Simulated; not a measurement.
System: AlGa₃N₄ (ordered alloy on wurtzite lattice), space group Cm (No. 8), 8 atoms in the primitive cell, relaxed with r2SCAN.

```
Al Ga N
1.0
     5.82320   -1.58183   -0.01132
     5.82320    1.58183   -0.01132
    -2.56588    0.00000    4.83868
Al Ga N
1 3 4
Direct
  0.00116 0.00116 0.33447
  0.25141 0.25141 0.91902
  0.50059 0.50059 0.83355
  0.74932 0.74932 0.41530
  0.81617 0.81617 0.15020
  0.06141 0.06141 0.72163
  0.31140 0.31140 0.64416
  0.55854 0.55854 0.23167
```

Computed with an electronic-structure code: PBE, built-in PAW set, no spin polarisation, no spin-orbit coupling, 8×8×6 k mesh, 420 eV cutoff.

What will the band structure look like? The path is Γ–C|C2–Y2–Γ–M2–D|D2–A–Γ|L2–Γ–V2.

The bands leave a gap. The gap along this path is 2.44 eV and direct: both edges lie at Γ. The top valence level at Γ is a single band, not degenerate (spin aside). The next level lies only 0.03 eV lower.

LDA, GGA and most meta-GGA functionals understate gaps. The cell is at 6 GPa in this functional. The cell was built by a generator and needn't be a form met in nature.

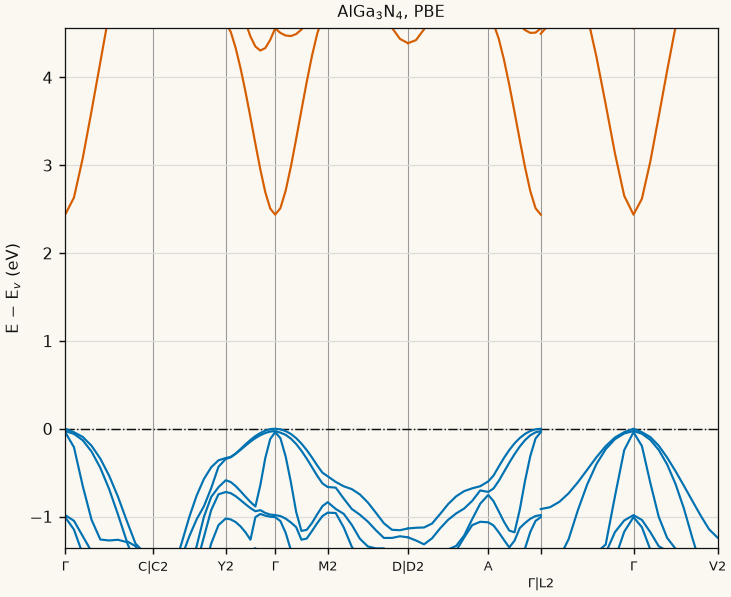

Band structure. Energies are counted from the top of the valence band.

The PBE band structure behind this (8 atoms in its input) took 11 s (wall time) on 4 threads of Arm Neoverse V2, with a peak memory of 0.65 GiB. Launch command: `dft run input.yaml --threads 4 --pin off --max-ram 6451MiB --backend cpu --events-out ev --progress --plain --runs-dir out`. The host was shared with other jobs. The program was a development build.
